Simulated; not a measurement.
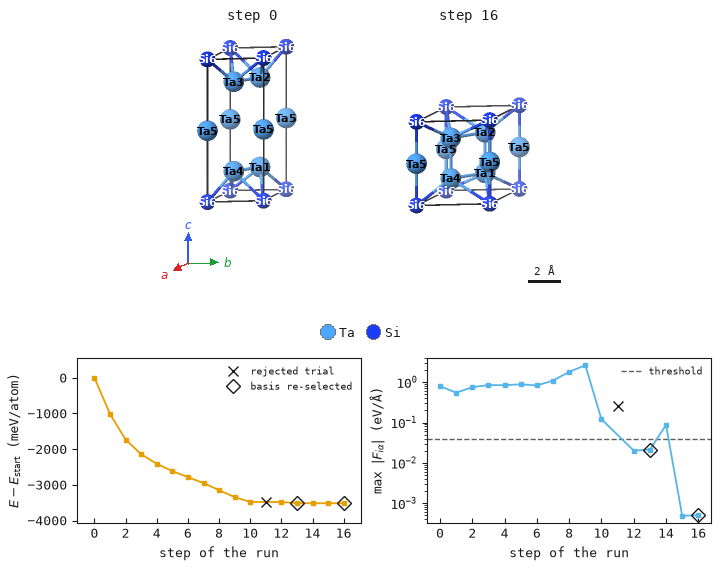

First and last geometry of a relaxation of a crystal of Ta$_{5}$Si (a generated structure, set up in P6/mmm) (coarse preliminary run), with the history of the run. The picture is a ball-and-stick view of the cell of the calculation, seen slightly off an axis.

Theory: DFT PBE, scalar-relativistic, plane waves, PAW.

Input
```yaml
crystal:
  lattice:
    - [3.62157474, 0.0, 0.0]
    - [-1.81078737, 3.13637573, 0.0]
    - [0.0, 0.0, 9.38668542]
  atoms:
    - { symbol: Ta, position: [0.33333333, 0.66666667, 0.18622489] }
    - { symbol: Ta, position: [0.33333333, 0.66666667, 0.81377511] }
    - { symbol: Ta, position: [0.66666667, 0.33333333, 0.81377511] }
    - { symbol: Ta, position: [0.66666667, 0.33333333, 0.18622489] }
    - { symbol: Ta, position: [0.0, 0.0, 0.5] }
    - { symbol: Si, position: [0.0, 0.0, 0.0] }
basis:
  ecutwfc: 420
kpoints:
  mp_grid: { grid: [6, 6, 2] }
hamiltonian:
  xc: pbe
scf:
  occupations: { method: gaussian, width: 0.1 }
  lower_state_search: "off"
output:
  forces: true
  stress: true
  eigenvalues: true
relax:
  adjacent_minimum: "off"
  f_tol: 0.04
  max_steps: 70
  cell: { stress_tol: 0.4 }
```

Command:
```bash
dft run input.yaml --threads 1 --pin off --max-ram 2560MiB --backend cpu --events-out ev --progress --plain --runs-dir out
```

Question: What do the curves and the structures tell?

Answer: It converged. After 13 accepted moves (16 points after the start) the energy has fallen by 3516 meV per atom. The largest force component goes from 0.8 to 0.0005 eV/Å. The pressure goes from 64.94 to 0.08 GPa. The line search rejected the trial step at point 11 of the run, counted from 0. The SCF was repeated twice at an unchanged geometry on a basis and grid sized afresh for the cell, which shifted the energy by 32.0 meV per atom at most. The largest moves relative to the cell, 0.39 Å, are those of Ta1, Ta2, Ta3 and Ta4. Ta4 goes along +c. Si stays in place. The drawn cell changes as follows: a = b 3.622 → 4.727 Å (+30.5 %), c 9.387 → 5.503 Å (−41.4 %); the volume changes by −0.1 %. Some distances before and after: Ta1–Ta2 5.891 → 2.672 Å, Ta5–Si6 4.693 → 2.752 Å, Ta1–Ta2 (another image) 3.496 → 2.831 Å, Ta1–Ta4 2.091 → 2.729 Å. New near contacts form, among them: Ta1–Ta2 (3.50 → 2.83 Å), Ta1–Ta2 (5.89 → 2.67 Å), Ta3–Ta4 (3.50 → 2.83 Å), Ta3–Ta4 (5.89 → 2.67 Å). Among the angles between lasting bonds that change: Si6–Ta4–Si6 83.3° → 100.5°, Ta1–Ta4–Si6 140.1° → 152.6°, Ta1–Ta4–Si6 67.4° → 63.7°. The space group stays P6/mmm (No. 191).

The PBE cell relaxation behind this (6 atoms in its input) took 69 s of wall time on one thread of Arm Neoverse V1, with a peak memory of 0.37 GiB. The host was shared with other jobs. The program was a development build.
